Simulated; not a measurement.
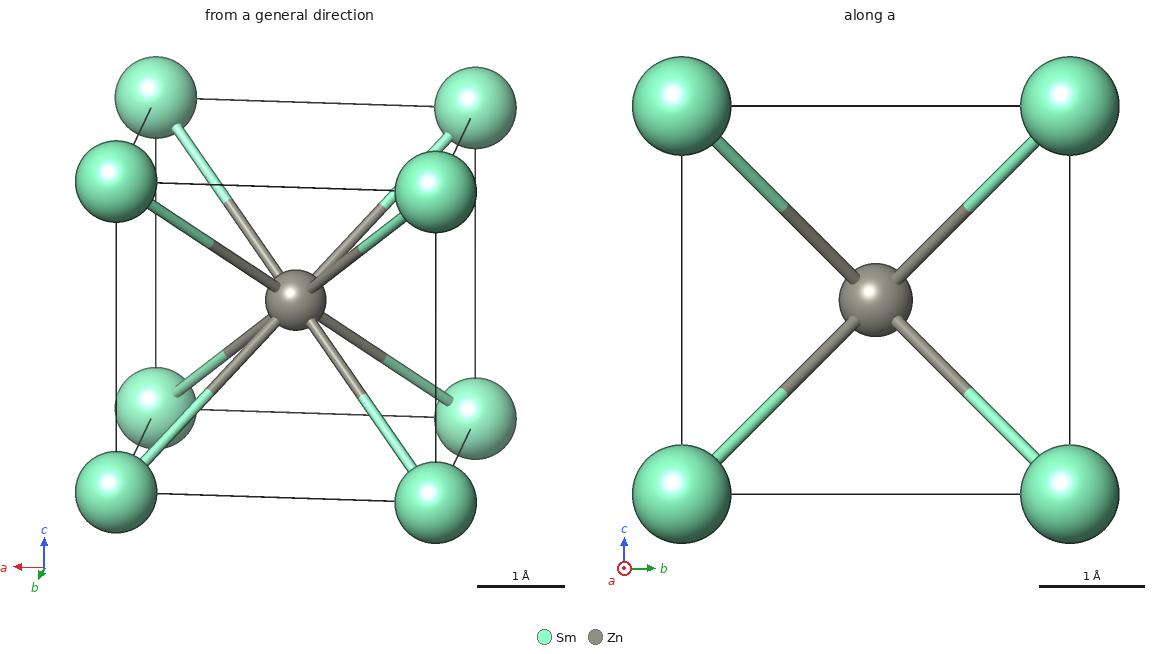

The image is a ball-and-stick drawing of a crystal, viewed from a general direction and along the a axis. The parallelepiped is the conventional unit cell.

What is the chemical formula?

Answer. SmZn. The cell holds 1 Sm, 1 Zn, counting shared atoms by their share.

What lattice type does the structure have?

Answer. Primitive cubic.

What space-group symmetry does the structure have?

Answer. Pm-3m (No. 221), with Sm on 1a and Zn on 1b.

Identify the structure type.

Answer. Caesium chloride (CsCl, B2) type.

What is the coordination of Zn?

Answer. Eight Sm in a cubic arrangement at about 3.2 Å.

What is the topology of the bonding, in broad terms?

Answer. The bonds build a three-dimensional framework.

The structure comes from a structure type known for this compound. Earlier steps of the study may have refined or changed the cell and positions. It was run through an electronic-structure code as a DFT input.

The PBE single point behind this (4 atoms in its input) took 40 s on 2 threads of Arm Neoverse V1, with a peak memory of 0.54 GiB. The host was shared with other jobs. The program was a development build.
